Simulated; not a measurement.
# Run report: C, geometry relaxation (part 2 of 2)

C (P2₁/c, 12 atoms in the cell); DFT PBE, scalar-relativistic, plane waves, PAW, no spin polarisation; cutoff 420 eV, 10×4×8 k-mesh, Gaussian smearing of 0.02 eV. The structure was made by a generator, so it may or may not be a known phase.

### Output, continued
```
  k-point 1: bands = ["-8.3472", "-6.2574", "-5.9407", "-1.8474", "-0.2268", "0.2484", "0.6494", "1.1413", "2.5154", "4.2904", "4.4439", "5.3381", "6.3599", "7.6594", "7.8707", "8.2762", "8.7889", "8.8700", "10.2559", "10.2916", "10.9288", "11.3979", "11.8133", "12.8450", "15.4751", "16.9847", "17.3009", "17.6549", "18.4911", "18.9402", "19.2049", "20.4792", "20.7758", "21.4863", "21.8656", "22.3654"]
  k-point 2: bands = ["-7.9334", "-5.8863", "-5.5421", "-3.4785", "-1.4972", "-1.1587", "0.7307", "1.2046", "4.0643", "4.6312", "5.1027", "6.2969", "6.5878", "7.7421", "7.8249", "8.2692", "8.4981", "9.5121", "10.4560", "10.6357", "11.3357", "11.3765", "12.1671", "13.0823", "15.9717", "16.6517", "16.7340", "17.8699", "18.3827", "18.9210", "19.2618", "19.7872", "20.1800", "20.7980", "21.1595", "21.9933"]
  k-point 125: bands = ["-4.4540", "-4.4540", "-2.9493", "-2.9493", "-0.3147", "-0.3147", "1.0865", "1.0865", "1.9288", "1.9288", "2.7082", "2.7082", "5.8222", "5.8222", "5.9921", "5.9921", "7.9271", "7.9271", "8.5800", "8.5800", "9.4407", "9.4407", "10.2880", "10.2880", "16.5892", "16.5892", "17.5304", "17.5304", "18.7032", "18.7032", "20.0110", "20.0110", "21.8338", "21.8338", "23.5146", "23.5146"]
--- Relaxed structure (5 steps of the walk, 4 accepted, 1 SCFs on fresh bases) ---
  F+E_penalty+E_count = -2997.84383037 eV   max|allowed force component| = 1.642e-3 eV/Å   (the final SCF, on the basis selected at the relaxed cell)
  cell:  # Å, volume = 69.9042 Å³
    - [2.679665026186782, 6.037006642787906e-20, -4.7318164867830315e-5]
    - [1.6227871190651923e-19, 7.199579904707056, 3.2455742381303013e-19]
    - [-1.2620745819133103, 1.3489693181211523e-19, 3.6234160667041513]
  atoms:
    - { symbol: C, position: [0.2201584115851456, 0.07728589733332458, 0.302437881777725] }
    - { symbol: C, position: [0.7798415884148546, 0.5772858973333247, 0.19756211822227507] }
    - { symbol: C, position: [0.7798415884148545, 0.9227141026666754, 0.6975621182222749] }
    - { symbol: C, position: [0.2201584115851455, 0.4227141026666754, 0.8024378817777249] }
    - { symbol: C, position: [0.5874553079038519, 0.1311251222286605, 0.700296891569483] }
    - { symbol: C, position: [0.4125446920961481, 0.6311251222286604, 0.7997031084305167] }
    - { symbol: C, position: [0.4125446920961481, 0.8688748777713396, 0.2997031084305168] }
    - { symbol: C, position: [0.587455307903852, 0.3688748777713395, 0.2002968915694832] }
    - { symbol: C, position: [0.6555604078327595, 0.15943318243066026, 0.11682007487297927] }
    - { symbol: C, position: [0.3444395921672404, 0.6594331824306601, 0.38317992512702065] }
    - { symbol: C, position: [0.34443959216724046, 0.84056681756934, 0.8831799251270208] }
    - { symbol: C, position: [0.6555604078327597, 0.34056681756933976, 0.6168200748729793] }
```

### Trajectory as extended XYZ (Å, eV, eV/Å), 6 frames, from step=1 to step=6
```
12
Lattice="2.6789 0.0000 0.0000 0.0000 7.2010 0.0000 -1.2616 0.0000 3.6238" Properties=species:S:1:pos:R:3:forces:R:3 step=1 energy=-2997.84381 pressure_GPa=-0.04
C     0.2080    0.5567    1.0960    0.0109  -0.0054  -0.0022
C     1.8401    4.1572    0.7160   -0.0109  -0.0054   0.0022
C     1.2093    6.6443    2.5279   -0.0109   0.0054   0.0022
C    -0.4228    3.0438    2.9079    0.0109   0.0054  -0.0022
C     0.6904    0.9441    2.5375   -0.0019   0.0036   0.0054
C     0.0960    4.5446    2.8983    0.0019   0.0036  -0.0054
C     0.7269    6.2569    1.0864    0.0019  -0.0036  -0.0054
C     1.3212    2.6564    0.7255   -0.0019  -0.0036   0.0054
C     1.6089    1.1482    0.4230   -0.0045  -0.0009   0.0035
C     0.4391    4.7487    1.3889    0.0045  -0.0009  -0.0035
C    -0.1917    6.0528    3.2008    0.0045   0.0009  -0.0035
C     0.9781    2.4523    2.2349   -0.0045   0.0009   0.0035
12
Lattice="2.6801 0.0000 -0.0002 0.0000 7.1995 0.0000 -1.2626 0.0000 3.6233" Properties=species:S:1:pos:R:3:forces:R:3 step=2 energy=-2997.84380 pressure_GPa=-0.03
C     0.2082    0.5566    1.0958    0.0028  -0.0092   0.0056
C     1.8406    4.1564    0.7157   -0.0028  -0.0092  -0.0056
C     1.2093    6.6429    2.5273   -0.0028   0.0092  -0.0056
C    -0.4230    3.0432    2.9074    0.0028   0.0092   0.0056
C     0.6904    0.9440    2.5373    0.0017   0.0006   0.0012
C     0.0960    4.5438    2.8974   -0.0017   0.0006  -0.0012
C     0.7272    6.2555    1.0857   -0.0017  -0.0006  -0.0012
C     1.3216    2.6557    0.7257    0.0017  -0.0006   0.0012
C     1.6097    1.1477    0.4233   -0.0036   0.0097  -0.0068
C     0.4392    4.7475    1.3881    0.0036   0.0097   0.0068
C    -0.1921    6.0518    3.1998    0.0036  -0.0097   0.0068
C     0.9784    2.4520    2.2350   -0.0036  -0.0097  -0.0068
12
Lattice="2.6797 0.0000 -0.0001 0.0000 7.1999 0.0000 -1.2622 0.0000 3.6234" Properties=species:S:1:pos:R:3:forces:R:3 step=3 energy=-2997.84384 pressure_GPa=-0.02
C     0.2082    0.5565    1.0958    0.0039  -0.0052   0.0015
C     1.8404    4.1565    0.7157   -0.0039  -0.0052  -0.0015
C     1.2093    6.6433    2.5275   -0.0039   0.0052  -0.0015
C    -0.4229    3.0434    2.9076    0.0039   0.0052   0.0015
C     0.6903    0.9441    2.5374    0.0009   0.0009   0.0017
C     0.0960    4.5440    2.8976   -0.0009   0.0009  -0.0017
C     0.7272    6.2558    1.0859   -0.0009  -0.0009  -0.0017
C     1.3214    2.6559    0.7257    0.0009  -0.0009   0.0017
C     1.6094    1.1479    0.4232   -0.0033   0.0044  -0.0026
C     0.4392    4.7478    1.3883    0.0033   0.0044   0.0026
C    -0.1919    6.0520    3.2001    0.0033  -0.0044   0.0026
C     0.9783    2.4521    2.2350   -0.0033  -0.0044  -0.0026
12
Lattice="2.6798 0.0000 -0.0001 0.0000 7.1999 0.0000 -1.2622 0.0000 3.6234" Properties=species:S:1:pos:R:3:forces:R:3 step=4 energy=-2997.84382 pressure_GPa=-0.04 accepted=F
C     0.2082    0.5564    1.0958   -0.0004  -0.0023   0.0026
C     1.8405    4.1564    0.7159    0.0004  -0.0023  -0.0026
C     1.2094    6.6435    2.5276    0.0004   0.0023  -0.0026
C    -0.4229    3.0435    2.9075   -0.0004   0.0023   0.0026
C     0.6902    0.9440    2.5374    0.0005   0.0034   0.0021
C     0.0963    4.5440    2.8977   -0.0005   0.0034  -0.0021
C     0.7274    6.2559    1.0859   -0.0005  -0.0034  -0.0021
C     1.3213    2.6559    0.7257    0.0005  -0.0034   0.0021
C     1.6091    1.1478    0.4232    0.0034   0.0053  -0.0022
C     0.4396    4.7478    1.3884   -0.0034   0.0053   0.0022
C    -0.1915    6.0521    3.2001   -0.0034  -0.0053   0.0022
C     0.9780    2.4522    2.2350    0.0034  -0.0053  -0.0022
12
Lattice="2.6797 0.0000 -0.0000 0.0000 7.1996 0.0000 -1.2621 0.0000 3.6234" Properties=species:S:1:pos:R:3:forces:R:3 step=5 energy=-2997.84386 pressure_GPa=0.00
C     0.2083    0.5564    1.0958    0.0004  -0.0016   0.0000
C     1.8404    4.1562    0.7158   -0.0004  -0.0016   0.0000
C     1.2093    6.6432    2.5275   -0.0004   0.0016   0.0000
C    -0.4228    3.0434    2.9076    0.0004   0.0016   0.0000
C     0.6904    0.9440    2.5374    0.0004   0.0006   0.0011
C     0.0962    4.5438    2.8976   -0.0004   0.0006  -0.0011
C     0.7272    6.2555    1.0859   -0.0004  -0.0006  -0.0011
C     1.3214    2.6557    0.7257    0.0004  -0.0006   0.0011
C     1.6092    1.1479    0.4233    0.0000   0.0015  -0.0004
C     0.4394    4.7476    1.3884    0.0000   0.0015   0.0004
C    -0.1917    6.0517    3.2001    0.0000  -0.0015   0.0004
C     0.9782    2.4519    2.2350    0.0000  -0.0015  -0.0004
12
Lattice="2.6797 0.0000 -0.0000 0.0000 7.1996 0.0000 -1.2621 0.0000 3.6234" Properties=species:S:1:pos:R:3:forces:R:3 step=6 energy=-2997.84383 pressure_GPa=0.00
C     0.2083    0.5564    1.0958    0.0004  -0.0016   0.0000
C     1.8404    4.1562    0.7158   -0.0004  -0.0016   0.0000
C     1.2093    6.6432    2.5275   -0.0004   0.0016   0.0000
C    -0.4228    3.0434    2.9076    0.0004   0.0016   0.0000
C     0.6904    0.9440    2.5374    0.0004   0.0006   0.0011
C     0.0962    4.5438    2.8976   -0.0004   0.0006  -0.0011
C     0.7272    6.2555    1.0859   -0.0004  -0.0006  -0.0011
C     1.3214    2.6557    0.7257    0.0004  -0.0006   0.0011
C     1.6092    1.1479    0.4233    0.0000   0.0015  -0.0004
C     0.4394    4.7476    1.3884    0.0000   0.0015   0.0004
C    -0.1917    6.0517    3.2001    0.0000  -0.0015   0.0004
C     0.9782    2.4519    2.2350    0.0000  -0.0015  -0.0004
```

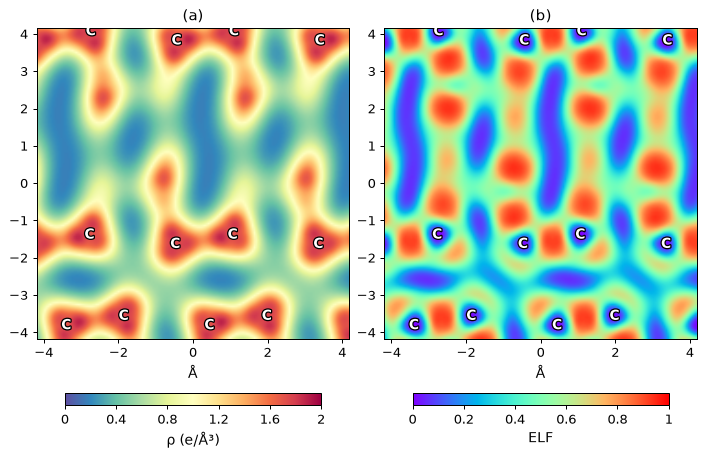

(a) valence charge density (pseudo); (b) ELF on the (110) plane of the conventional cell. C–C (1.56 Å): ρ is about 1.5 e/Å³ halfway; the ELF peaks at about 0.95 between the atoms (localised, shared-pair bonding). Away from the nuclei the density in this plane falls to 0.17 e/Å³ at its lowest. The fields are those of the smooth PAW valence density.

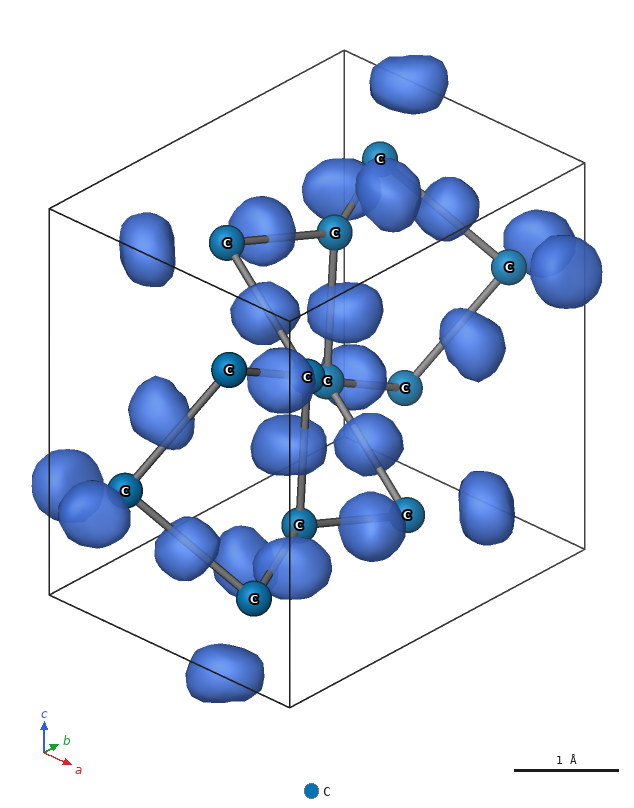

Isosurface of the ELF at 0.85 (blue), seen slightly off an axis. Only the valence region is drawn (cores and ρ < 0.01 e/Å³ removed). Sticks mark near contacts. The outline is the cell set on symmetry axes. The ELF exceeds this value in 24 regions between bonded C–C atoms (shared pairs), counted in one cell of 12 atoms. Along the contacts the grid gives the following. C–C (1.56 Å): the ELF peaks at about 0.95 between the atoms, as expected for localised, shared-pair bonding.

This output came from the following input.

### The input
```yaml
crystal:
  lattice:
    - [2.6788933281, 0.0, 0.0]
    - [0.0, 7.2010415814, 0.0]
    - [-1.2616471356, 0.0, 3.6238175464]
  atoms:
    - { symbol: C, position: [0.2200713226, 0.0773089357, 0.3024301411] }
    - { symbol: C, position: [0.7799286774, 0.5773089357, 0.1975698589] }
    - { symbol: C, position: [0.7799286774, 0.9226910643, 0.6975698589] }
    - { symbol: C, position: [0.2200713226, 0.4226910643, 0.8024301411] }
    - { symbol: C, position: [0.5874846327, 0.1311098129, 0.7002160941] }
    - { symbol: C, position: [0.4125153673, 0.6311098129, 0.7997839059] }
    - { symbol: C, position: [0.4125153673, 0.8688901871, 0.2997839059] }
    - { symbol: C, position: [0.5874846327, 0.3688901871, 0.2002160941] }
    - { symbol: C, position: [0.6555732948, 0.1594489167, 0.1167311096] }
    - { symbol: C, position: [0.3444267052, 0.6594489167, 0.3832688904] }
    - { symbol: C, position: [0.3444267052, 0.8405510833, 0.8832688904] }
    - { symbol: C, position: [0.6555732948, 0.3405510833, 0.6167311096] }
basis:
  ecutwfc: 420
kpoints:
  mp_grid: { grid: [10, 4, 8] }
hamiltonian:
  xc: pbe
scf:
  occupations: { method: gaussian, width: 0.02 }
output:
  forces: true
  stress: true
  eigenvalues: true
  write_density: true
  write_potential: true
  elf: true
  volumetric_format: npy
relax:
  adjacent_minimum: "off"
  f_tol: 0.01
  max_steps: 80
  cell: { stress_tol: 0.05 }
```

Launch command:
```bash
dft run input.yaml --threads 4 --pin off --max-ram 8192MiB --backend cpu --events-out ev --progress --plain --runs-dir out
```

### Results in brief

```tsv
quantity	value
outcome	converged
space group (tolerance 0.01 Å)	P2₁/c (14)
electrons treated	48
free energy	−2997.8438 eV
Fermi energy	14.148 eV
gap on the k-point mesh	2.13 eV
pressure	0.00 GPa
final volume	69.90 Å³
largest force (length of the vector) at the end	0.002 eV/Å
final cell	a = 2.680 Å, b = 7.200 Å, c = 3.837 Å, α = 90.00°, β = 109.20°, γ = 90.00°
hardware	4 threads of Intel Xeon @ 2.50GHz (Skylake/Cascade Lake), 189 GiB of memory available, shared host
wall time	57 s (CPU time 3.5 min)
peak memory	0.59 GiB
```
